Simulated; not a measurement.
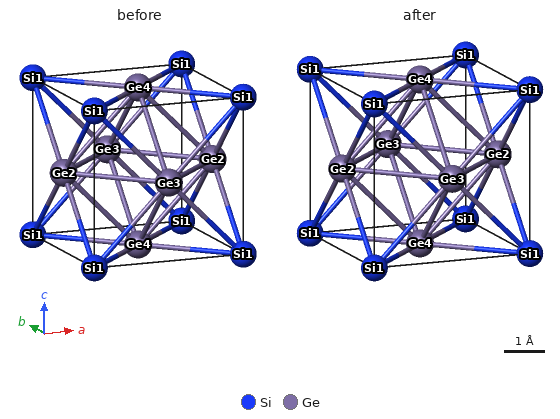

The structure of solid SiGe3 (built on the Cu3Au (L1_2)_221 type) (coarse preliminary run) before (left) and after (right) a relaxation, at one scale.

A ball-and-stick model of the cell of the calculation, seen slightly off an axis.

Case: Cu3Au (L1_2) type (Pm-3m, No. 221).

Computed with DFT PBE, scalar-relativistic, plane waves, PAW. (plane-wave cutoff 420 eV; k-point mesh 4 × 4 × 4; occupations gaussian; smearing width 0.1 eV; no spin polarisation; cell and atoms relaxed; force threshold 0.04 eV/Å; at most 70 steps)

Describe what moved and what it gained.

Answer. Over 2 accepted moves (3 points after the start) the energy falls by 0.306 eV per cell of the calculation. All forces vanish by symmetry, so only the cell relaxes. The pressure goes from 11.85 to −0.11 GPa. At 1 point the geometry stayed and the basis and grid were re-selected for the new cell (energy shift of 3.4 meV per cell of the calculation at most each time). No atom moves by more than 0.005 Å relative to the cell. Cell: a = b = c 4.053 → 4.231 Å (+4.4 %). Volume +13.8 %. Among the contacts that change: Si1–Ge2 2.866 → 2.992 Å, Ge2–Ge3 2.866 → 2.992 Å. The space group stays Pm-3m (No. 221).

Limits of the set-up: the k-point mesh may be coarse for a cell with partly filled bands.

Timing: the PBE cell relaxation behind this (4 atoms in its input) took 6.8 s on one thread of Intel Xeon Platinum 8259CL (Skylake/Cascade Lake), with a peak memory of 0.38 GiB. Launch command: `dft run input.yaml --threads 1 --pin off --max-ram 2560MiB --backend cpu --events-out ev --progress --plain --runs-dir out`. The host was shared, so the time is rough. The program was a development build.
